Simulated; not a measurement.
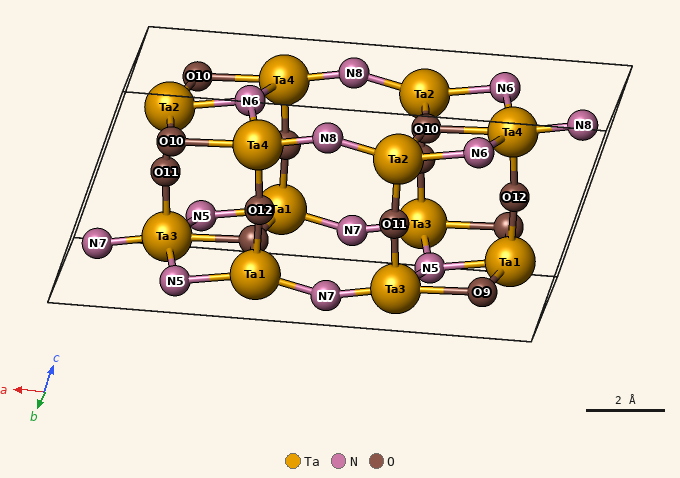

**Figure 1.** The starting structure (ball-and-stick view of the cell 2 times as large as that of the calculation, set on its symmetry axes, seen at an oblique angle; atoms are numbered from 1 in the order of the input).

Geometry relaxation of TaNO (part 1 of 3)

TaNO (C2/m, 12 atoms in the cell), computed with DFT, PBE, plane-wave PAW, default files, scalar-relativistic, no spin polarisation.

Its volume is 0.94 times that of the source entry. It belongs to a series of runs on one base structure; here: volume scaled by 0.94, ions relaxed. Figures and captions count atoms from 1; the log counts them from 0 in places.

## Input
```yaml
crystal:
  lattice:
    - [6.3605505625, -1.9057357952, 0.0]
    - [6.3605505625, 1.9057357952, 0.0]
    - [-1.97154439, 0.0, 6.286190181]
  atoms:
    - { symbol: Ta, position: [0.6027918949, 0.6027918949, 0.2075958198] }
    - { symbol: Ta, position: [0.3972081051, 0.3972081051, 0.7924041802] }
    - { symbol: Ta, position: [0.3102877843, 0.3102877843, 0.1947707028] }
    - { symbol: Ta, position: [0.6897122157, 0.6897122157, 0.8052292972] }
    - { symbol: "N", position: [0.7594953926, 0.7594953926, 0.1482090371] }
    - { symbol: "N", position: [0.2405046074, 0.2405046074, 0.8517909629] }
    - { symbol: "N", position: [0.4454580991, 0.4454580991, 0.1367458221] }
    - { symbol: "N", position: [0.5545419009, 0.5545419009, 0.8632541779] }
    - { symbol: O, position: [0.1338241164, 0.1338241164, 0.2110407825] }
    - { symbol: O, position: [0.8661758836, 0.8661758836, 0.7889592175] }
    - { symbol: O, position: [0.3597485298, 0.3597485298, 0.4932665773] }
    - { symbol: O, position: [0.6402514702, 0.6402514702, 0.5067334227] }
kpoints:
  mp_grid: { grid: [8, 8, 5] }
scf:
  occupations: { method: fermi_dirac, width: 0.02 }
hamiltonian:
  xc: pbe
  pseudopotentials: { kind: paw }
output:
  forces: true
  stress: true
  populations: true
  efg:
    quadrupole_moments_barn: { Ta: 3.17, "N": 0.02044, O: -0.02558 }
    contact_densities: true
  write_density: true
  write_potential: true
  elf: true
  volumetric_format: npy
relax:
  f_tol: 0.02
  max_steps: 60
```

Machine: 4 threads of Intel Xeon (Granite Rapids), 64 GiB of memory available, shared host.

Command:
```bash
dft run input.yaml --threads 4 --pin off --max-ram 8192MiB --backend cpu --events-out ev --progress --plain --runs-dir out
```

## Output
```
Warning: output.stress: scf.convergence.dr2_threshold = 1e-7 eV (the SCF's general default) is looser than the 1.2e-9 eV advised for a printed stress (1e-10 eV for each atom of the cell: 12). What an SCF threshold leaves in a stress goes as its square root, and in the free energy as the threshold itself, and one threshold admits the most on a small cell: of the crystals measured, under no hybrid functional and no lock of the moments, on runs that ended without the residual-converged pass, on stresses that held no estimate of that error, the worst erred by over 100 MPa in a component at 1e-7 eV an atom and by under 5 at 1e-10. Every solve of this run answers to scf.convergence.dr2_threshold, and the tensor of one is reported: a single SCF on the reported geometry and on this run's grids (its basis.xc_grid and basis.ecutrho_ratio typed), with scf.convergence.dr2_threshold at 1.2e-9 eV or tighter, prints it and tightens no other solve. Else set scf.convergence.dr2_threshold to 1.2e-9 eV or tighter. The threshold is an SCF's pass mark: one that does not reach it within its budget of iterations ends unconverged, or closes short of it on a stop that the run arms, and scf.convergence.dr2_threshold's page says what that costs each kind of run
Ta: output.efg is read without spin–orbit coupling, which moves field gradients at and beside such atoms by some per cent and up to a factor of two; PAW files take it under magnetization.noncollinear and magnetization.spin_orbit
Engine: dft, x86_64-unknown-linux-gnu
Pseudopotentials: kind: paw
Pseudopotential: Ta, paw, valence charge 13, recommended cutoff 420 eV (normal), Ta.paw
Pseudopotential: N, paw, valence charge 5, recommended cutoff 420 eV (normal), N.paw
Pseudopotential: O, paw, valence charge 6, recommended cutoff 420 eV (normal), O.paw
Functional definition: PBE
  parameter kappa = 0.804
  parameter beta = 0.06672455060314922
  exchange = pbe_x(kappa = kappa, mu = beta*pi^2/3)
  correlation = pbe_c(beta = beta)
Crystal: 12 atoms, lattice volume = 152.396 Å³
Basis set: ecut = 420 eV, 2975 PW (Γ), exchange–correlation on 90×90×90 points (8 copies of the dense FFT grid, shifted against one another)
Bands: 60, of which v1, the nominal top of the filled ones, is band 48 counted from 1 (47 counted from 0)
Symmetry: 4 space group operations
Space group: C2/m (ITA 12), of the structure as read, at distance tolerance 5.3e-5 Å
k-points: 93 of 320
Non-local potential: Ta, projectors of the file, l = 0: 3, l = 1: 2, l = 2: 2, l = 3: 1
Non-local potential: N, projectors of the file, l = 0: 2, l = 1: 2, l = 2: 1
Non-local potential: O, projectors of the file, l = 0: 2, l = 1: 2, l = 2: 1
PAW form: soft (Blöchl's): semilocal exchange-correlation on the pseudo side does not see the compensation charge
PAW one-centre angular grid: Ta, 590 points (default); XC on 64 Gauss nodes
PAW one-centre angular grid: N, 110 points (default); XC on 64 Gauss nodes
PAW one-centre angular grid: O, 110 points (default); XC on 64 Gauss nodes
Initial density: superposition of atomic densities (neutral atoms: chi_scale 0, normalization atom), corrected by the library's trained network
Initial wavefunctions: pseudopotential atomic-orbital guess
Functional: x = pbe(κ = 0.804, μ = 0.2195149727645171), c = pbe(β = 0.06672455060314922)
SCF iter   1: F=—  HF=-43546.984010 eV  |F-HF|=—  |Δ(HF+E_count)|=         —  Δρ=4.77e-3  dr2=2.66e-2  ethr=1.77e-3  ⟨swp⟩=6.7  Hψ=21346  notcnv=0  defer=61
preconditioner: auto → Resta (q_TF=auto, 2.526 Å⁻¹)  ε∞=5.9  [insulator: Δε(μ)=2.412 eV  Ē_g=10.833 eV  σ=0.020 eV  W_gap=1.00  n_scr=44 (ndim 8)  ℏωp=24.1 eV  f_vac=0.107  D(μ)=0.00/eV (n_scr^D=0)  ε∞_Penn≈5.9]
SCF iter   2: F=—  HF=-43546.981187 eV  |F-HF|=—  |Δ(HF+E_count)|=   2.82e-3  Δρ=2.37e-3  dr2=4.10e-3  ethr=2.77e-5  ⟨swp⟩=2.2  Hψ=9530  notcnv=0  defer=505
SCF iter   3: F=—  HF=-43546.981888 eV  |F-HF|=—  |Δ(HF+E_count)|=   7.00e-4  Δρ=9.73e-4  dr2=9.86e-4  ethr=4.27e-6  ⟨swp⟩=2.2  Hψ=7773  notcnv=0  defer=505
SCF iter   4: F=—  HF=-43546.982200 eV  |F-HF|=—  |Δ(HF+E_count)|=   3.13e-4  Δρ=1.74e-4  dr2=4.54e-5  ethr=1.03e-6  ⟨swp⟩=2.0  Hψ=7591  notcnv=0  defer=505
SCF iter   5: F=—  HF=-43546.982242 eV  |F-HF|=—  |Δ(HF+E_count)|=   4.17e-5  Δρ=9.70e-5  dr2=1.53e-5  ethr=4.73e-8  ⟨swp⟩=2.1  Hψ=8065  notcnv=0  defer=505
SCF iter   6: F=-43546.982246 eV  HF=-43546.982245 eV  |F-HF|=2.48e-7  |Δ(HF+E_count)|=   3.37e-6  Δρ=4.18e-5  dr2=3.05e-6  ethr=1.04e-8  ⟨swp⟩=11.2  Hψ=49668  notcnv=0
SCF 1 converged in 6 iterations: F = -43546.982246 eV  dr2 = 3.05e-6
  greatest PAW one-centre occupation: 1.000 electrons in one spin orbital (limit 2), on the Ta atom at site 3 (counted from 0), in its partial waves of l = 0
relax step   1: F+E_penalty+E_count = -43546.98224562 eV  Δ(F+E_penalty+E_count) = +0.000e0 eV  max|allowed force component| = 3.920e-1 eV/Å  Δτ_max = 0.0000 Å  (6 SCF iters, dr2 threshold 1.00e-5 eV, accepted)
Initial density: handed on by an earlier stage of this run
Initial wavefunctions: those handed on with the density
iter 1 solved again at ethr=3.36e-6 eV; its pass at ethr=3.10e-3 eV (dr2=3.23e-3 eV) is discarded
SCF iter   1: F=—  HF=-43546.994945 eV  |F-HF|=—  |Δ(HF+E_count)|=         —  Δρ=1.80e-3  dr2=3.24e-3  ethr=3.36e-6  ⟨swp⟩=2.0  Hψ=16436  notcnv=0  defer=516
preconditioner: auto → Resta (q_TF=auto, 2.526 Å⁻¹)  ε∞=6.0  [insulator: Δε(μ)=2.364 eV  Ē_g=10.795 eV  σ=0.020 eV  W_gap=1.00  n_scr=44 (ndim 8)  ℏωp=24.1 eV  f_vac=0.107  D(μ)=0.00/eV (n_scr^D=0)  ε∞_Penn≈6.0]
SCF iter   2: F=—  HF=-43546.994264 eV  |F-HF|=—  |Δ(HF+E_count)|=   6.80e-4  Δρ=8.47e-4  dr2=7.40e-4  ethr=3.36e-6  ⟨swp⟩=2.0  Hψ=7310  notcnv=0  defer=516
SCF iter   3: F=—  HF=-43546.994110 eV  |F-HF|=—  |Δ(HF+E_count)|=   1.54e-4  Δρ=3.47e-4  dr2=1.46e-4  ethr=7.71e-7  ⟨swp⟩=2.0  Hψ=7620  notcnv=0  defer=516
SCF iter   4: F=-43546.994083 eV  HF=-43546.994085 eV  |F-HF|=2.65e-6  |Δ(HF+E_count)|=   2.46e-5  Δρ=7.48e-5  dr2=9.19e-6  ethr=1.00e-8  ⟨swp⟩=10.0  Hψ=47619  notcnv=0
SCF 2 converged in 4 iterations: F = -43546.994083 eV  dr2 = 9.19e-6
relax step   2: F+E_penalty+E_count = -43546.99408257 eV  Δ(F+E_penalty+E_count) = -1.184e-2 eV  max|allowed force component| = 1.729e-1 eV/Å  Δτ_max = 0.0129 Å  (4 SCF iters, dr2 threshold 9.60e-6 eV, accepted)
SCF iter   1: F=—  HF=-43547.001097 eV  |F-HF|=—  |Δ(HF+E_count)|=         —  Δρ=1.77e-3  dr2=2.09e-3  ethr=4.09e-5  ⟨swp⟩=3.3  Hψ=11174  notcnv=0  defer=528
preconditioner: auto → Resta (q_TF=auto, 2.526 Å⁻¹)  ε∞=6.0  [insulator: Δε(μ)=2.357 eV  Ē_g=10.788 eV  σ=0.020 eV  W_gap=1.00  n_scr=44 (ndim 8)  ℏωp=24.1 eV  f_vac=0.107  D(μ)=0.00/eV (n_scr^D=0)  ε∞_Penn≈6.0]
SCF iter   2: F=—  HF=-43547.000754 eV  |F-HF|=—  |Δ(HF+E_count)|=   3.42e-4  Δρ=9.19e-4  dr2=5.77e-4  ethr=2.17e-6  ⟨swp⟩=2.4  Hψ=8645  notcnv=0  defer=528
SCF iter   3: F=—  HF=-43547.000324 eV  |F-HF|=—  |Δ(HF+E_count)|=   4.31e-4  Δρ=1.52e-4  dr2=3.00e-5  ethr=6.01e-7  ⟨swp⟩=2.0  Hψ=7581  notcnv=0  defer=528
SCF iter   4: F=—  HF=-43547.000325 eV  |F-HF|=—  |Δ(HF+E_count)|=   9.43e-7  Δρ=8.36e-5  dr2=1.03e-5  ethr=3.13e-8  ⟨swp⟩=2.0  Hψ=7904  notcnv=0  defer=528
SCF iter   5: F=-43547.000324 eV  HF=-43547.000324 eV  |F-HF|=2.62e-7  |Δ(HF+E_count)|=   5.33e-7  Δρ=2.58e-5  dr2=1.37e-6  ethr=1.95e-9  ⟨swp⟩=8.7  Hψ=42776  notcnv=0
SCF 3 converged in 5 iterations: F = -43547.000324 eV  dr2 = 1.37e-6
relax step   3: F+E_penalty+E_count = -43547.00032382 eV  Δ(F+E_penalty+E_count) = -6.241e-3 eV  max|allowed force component| = 1.503e-1 eV/Å  Δτ_max = 0.0179 Å  (5 SCF iters, dr2 threshold 1.87e-6 eV, accepted)
SCF iter   1: F=—  HF=-43547.014906 eV  |F-HF|=—  |Δ(HF+E_count)|=         —  Δρ=4.88e-3  dr2=2.99e-2  ethr=2.98e-4  ⟨swp⟩=4.6  Hψ=12167  notcnv=0  defer=532
preconditioner: auto → Resta (q_TF=auto, 2.526 Å⁻¹)  ε∞=6.0  [insulator: Δε(μ)=2.335 eV  Ē_g=10.775 eV  σ=0.020 eV  W_gap=1.00  n_scr=44 (ndim 8)  ℏωp=24.1 eV  f_vac=0.107  D(μ)=0.00/eV (n_scr^D=0)  ε∞_Penn≈6.0]
SCF iter   2: F=—  HF=-43547.009039 eV  |F-HF|=—  |Δ(HF+E_count)|=   5.87e-3  Δρ=2.65e-3  dr2=8.52e-3  ethr=3.12e-5  ⟨swp⟩=2.3  Hψ=8319  notcnv=0  defer=532
SCF iter   3: F=—  HF=-43547.007568 eV  |F-HF|=—  |Δ(HF+E_count)|=   1.47e-3  Δρ=1.13e-3  dr2=1.98e-3  ethr=8.88e-6  ⟨swp⟩=2.0  Hψ=8117  notcnv=0  defer=532
SCF iter   4: F=—  HF=-43547.006845 eV  |F-HF|=—  |Δ(HF+E_count)|=   7.23e-4  Δρ=2.53e-4  dr2=6.88e-5  ethr=2.06e-6  ⟨swp⟩=2.0  Hψ=7543  notcnv=0  defer=532
SCF iter   5: F=—  HF=-43547.006871 eV  |F-HF|=—  |Δ(HF+E_count)|=   2.64e-5  Δρ=8.02e-5  dr2=1.01e-5  ethr=7.17e-8  ⟨swp⟩=2.0  Hψ=7840  notcnv=0  defer=532
SCF iter   6: F=-43547.006872 eV  HF=-43547.006873 eV  |F-HF|=7.10e-7  |Δ(HF+E_count)|=   2.05e-6  Δρ=4.58e-5  dr2=3.06e-6  ethr=4.57e-9  ⟨swp⟩=11.2  Hψ=44133  notcnv=0
SCF 4 converged in 6 iterations: F = -43547.006872 eV  dr2 = 3.06e-6
  Residual-converged pass: ⟨swp⟩=1.0  Hψ=5953  notcnv=0  max |occ|·‖R‖ = 7.1e-9 eV (tolerance 1.0e-8 eV)  dr2=3.06e-6  dr2_onsite=1.66e-7  max |Δocc| = 0.0e0
relax step   4: F+E_penalty+E_count = -43547.00687231 eV  Δ(F+E_penalty+E_count) = -6.548e-3 eV  max|allowed force component| = 1.629e-1 eV/Å  Δτ_max = 0.0704 Å  (6 SCF iters, dr2 threshold 4.39e-6 eV, accepted)
SCF iter   1: F=—  HF=-43547.010161 eV  |F-HF|=—  |Δ(HF+E_count)|=         —  Δρ=1.15e-3  dr2=1.89e-3  ethr=1.72e-5  ⟨swp⟩=3.1  Hψ=11382  notcnv=0  defer=530
preconditioner: auto → Resta (q_TF=auto, 2.526 Å⁻¹)  ε∞=6.0  [insulator: Δε(μ)=2.309 eV  Ē_g=10.768 eV  σ=0.020 eV  W_gap=1.00  n_scr=44 (ndim 8)  ℏωp=24.1 eV  f_vac=0.106  D(μ)=0.00/eV (n_scr^D=0)  ε∞_Penn≈6.0]
SCF iter   2: F=—  HF=-43547.009646 eV  |F-HF|=—  |Δ(HF+E_count)|=   5.16e-4  Δρ=6.10e-4  dr2=4.70e-4  ethr=1.97e-6  ⟨swp⟩=1.4  Hψ=6754  notcnv=0  defer=530
SCF iter   3: F=—  HF=-43547.009540 eV  |F-HF|=—  |Δ(HF+E_count)|=   1.05e-4  Δρ=1.79e-4  dr2=4.08e-5  ethr=4.89e-7  ⟨swp⟩=2.0  Hψ=7532  notcnv=0  defer=530
SCF iter   4: F=-43547.009533 eV  HF=-43547.009534 eV  |F-HF|=1.33e-6  |Δ(HF+E_count)|=   5.76e-6  Δρ=5.78e-5  dr2=4.34e-6  ethr=2.09e-8  ⟨swp⟩=11.6  Hψ=51055  notcnv=0
SCF 5 converged in 4 iterations: F = -43547.009533 eV  dr2 = 4.34e-6
relax step   5: F+E_penalty+E_count = -43547.00953297 eV  Δ(F+E_penalty+E_count) = -2.661e-3 eV  max|allowed force component| = 8.713e-2 eV/Å  Δτ_max = 0.0134 Å  (4 SCF iters, dr2 threshold 2.01e-5 eV, accepted)
SCF iter   1: F=—  HF=-43547.010134 eV  |F-HF|=—  |Δ(HF+E_count)|=         —  Δρ=1.26e-3  dr2=1.80e-3  ethr=2.12e-5  ⟨swp⟩=3.4  Hψ=11707  notcnv=0  defer=531
preconditioner: auto → Resta (q_TF=auto, 2.526 Å⁻¹)  ε∞=6.0  [insulator: Δε(μ)=2.295 eV  Ē_g=10.765 eV  σ=0.020 eV  W_gap=1.00  n_scr=44 (ndim 8)  ℏωp=24.1 eV  f_vac=0.105  D(μ)=0.00/eV (n_scr^D=0)  ε∞_Penn≈6.0]
SCF iter   2: F=—  HF=-43547.009399 eV  |F-HF|=—  |Δ(HF+E_count)|=   7.35e-4  Δρ=6.69e-4  dr2=4.59e-4  ethr=1.88e-6  ⟨swp⟩=1.5  Hψ=7135  notcnv=0  defer=531
SCF iter   3: F=—  HF=-43547.009322 eV  |F-HF|=—  |Δ(HF+E_count)|=   7.75e-5  Δρ=1.61e-4  dr2=3.55e-5  ethr=4.78e-7  ⟨swp⟩=2.0  Hψ=7555  notcnv=0  defer=531
SCF iter   4: F=—  HF=-43547.009320 eV  |F-HF|=—  |Δ(HF+E_count)|=   1.63e-6  Δρ=7.30e-5  dr2=7.41e-6  ethr=3.70e-8  ⟨swp⟩=2.0  Hψ=7861  notcnv=0  defer=531
SCF iter   5: F=-43547.009320 eV  HF=-43547.009320 eV  |F-HF|=1.18e-7  |Δ(HF+E_count)|=   3.93e-9  Δρ=2.08e-5  dr2=8.23e-7  ethr=2.26e-9  ⟨swp⟩=10.7  Hψ=42316  notcnv=0
SCF 6 converged in 5 iterations: F = -43547.009320 eV  dr2 = 8.23e-7
relax step   6: F+E_penalty+E_count = -43547.00932000 eV  Δ(F+E_penalty+E_count) = +2.130e-4 eV  max|allowed force component| = 6.929e-2 eV/Å  Δτ_max = 0.0139 Å  (5 SCF iters, dr2 threshold 2.17e-6 eV, rejected (line search))
SCF iter   1: F=—  HF=-43547.010825 eV  |F-HF|=—  |Δ(HF+E_count)|=         —  Δρ=7.59e-4  dr2=7.00e-4  ethr=1.26e-5  ⟨swp⟩=3.0  Hψ=11218  notcnv=0  defer=531
preconditioner: auto → Resta (q_TF=auto, 2.526 Å⁻¹)  ε∞=6.0  [insulator: Δε(μ)=2.318 eV  Ē_g=10.768 eV  σ=0.020 eV  W_gap=1.00  n_scr=44 (ndim 8)  ℏωp=24.1 eV  f_vac=0.106  D(μ)=0.00/eV (n_scr^D=0)  ε∞_Penn≈6.0]
SCF iter   2: F=—  HF=-43547.010717 eV  |F-HF|=—  |Δ(HF+E_count)|=   1.07e-4  Δρ=4.26e-4  dr2=2.06e-4  ethr=7.30e-7  ⟨swp⟩=1.7  Hψ=6808  notcnv=0  defer=531
SCF iter   3: F=—  HF=-43547.010694 eV  |F-HF|=—  |Δ(HF+E_count)|=   2.28e-5  Δρ=1.28e-4  dr2=2.05e-5  ethr=2.15e-7  ⟨swp⟩=2.0  Hψ=7591  notcnv=0  defer=531
SCF iter   4: F=—  HF=-43547.010277 eV  |F-HF|=—  |Δ(HF+E_count)|=   4.17e-4  Δρ=4.71e-5  dr2=2.43e-6  ethr=2.14e-8  ⟨swp⟩=2.0  Hψ=8043  notcnv=0  defer=531
SCF iter   5: F=—  HF=-43547.010277 eV  |F-HF|=—  |Δ(HF+E_count)|=   2.20e-7  Δρ=1.27e-5  dr2=2.31e-7  ethr=2.53e-9  ⟨swp⟩=2.0  Hψ=8005  notcnv=0  defer=531
SCF iter   6: F=-43547.010277 eV  HF=-43547.010277 eV  |F-HF|=4.29e-9  |Δ(HF+E_count)|=   1.47e-7  Δρ=6.20e-6  dr2=5.61e-8  ethr=1.04e-10  ⟨swp⟩=9.3  Hψ=37329  notcnv=0
SCF 7 converged in 6 iterations: F = -43547.010277 eV  dr2 = 5.61e-8
relax step   7: F+E_penalty+E_count = -43547.01027739 eV  Δ(F+E_penalty+E_count) = -7.444e-4 eV  max|allowed force component| = 1.479e-2 eV/Å  Δτ_max = 0.0049 Å  (6 SCF iters, accepted)
```

Timing: the run behind this (12 atoms in its input) took 44 s of wall time on 4 threads of Intel Xeon 6975P-C (Granite Rapids). The machine was shared, and the program was a development build.
